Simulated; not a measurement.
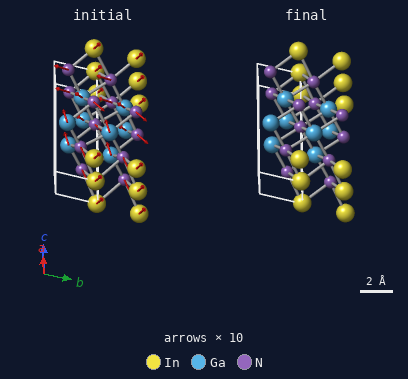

The structure of a crystal of InGa₂N₃ (built on the CaSm2S3-164 type type) before (left) and after (right) a relaxation, at one scale. The red arrows give the displacements (the part carried along by the change of the cell is left out), magnified 10 times.

The picture is a ball-and-stick view of the cell of the calculation, repeated 2 × 2 × 1 with one cell outlined, seen from a free direction.

Case: shaken.

All numbers below come from an electronic-structure code, DFT, PBEsol, plane waves, PAW. Settings: plane-wave cutoff 420 eV; k-point mesh 6 × 6 × 2; occupations fermi dirac; smearing width 0.05 eV; no spin polarisation; cell and atoms relaxed; force threshold 0.01 eV/Å; at most 120 steps.

### Summarise the run.

Over 6 accepted moves (8 points after the start) the energy falls by 60.9 meV per atom. Largest force component: 1.9 eV/Å at the start, 0.00022 eV/Å at the end. The pressure goes from 4.09 to 0.00 GPa. At 2 points the geometry stayed and the basis and grid were re-selected for the new cell (energy shift of 0.2 meV per atom at most each time). The largest move relative to the cell is that of an N atom, 0.13 Å along [−1 3 −2]. By element the largest moves are N 0.13 Å, Ga 0.11 Å, In 0.09 Å. The drawn cell changes as follows: a 3.116 → 3.085 Å (−1.0 %), b 3.049 → 3.085 Å (+1.2 %), c 7.653 → 7.594 Å (−0.8 %), β 88.5° → 90.0°, γ 120.7° → 120.0°; the volume changes by +0.1 %. Some distances before and after: Ga–N 2.304 → 2.150 Å, Ga–N 1.982 → 2.130 Å, In–N 2.426 → 2.280 Å, In–N 2.143 → 2.280 Å. Bond angles that change, for instance: N–Ga–N 168.2° → 179.2°, N–Ga–N 102.8° → 92.8°, Ga–N–Ga 102.8° → 92.8°. The space group (tolerance 0.01 Å) goes from P1 (No. 1) to P-3m1 (No. 164).

Time and hardware: the PBEsol relaxation behind this (6 atoms in its input) needed 34 s of wall time on 2 threads of Intel Xeon Platinum 8223CL (Skylake/Cascade Lake), with a peak memory of 0.42 GiB. Launch command: `dft run input.yaml --threads 2 --pin off --max-ram 2211MiB --backend cpu --events-out ev --progress --plain --runs-dir out`. The host was shared, and the program was a development build.
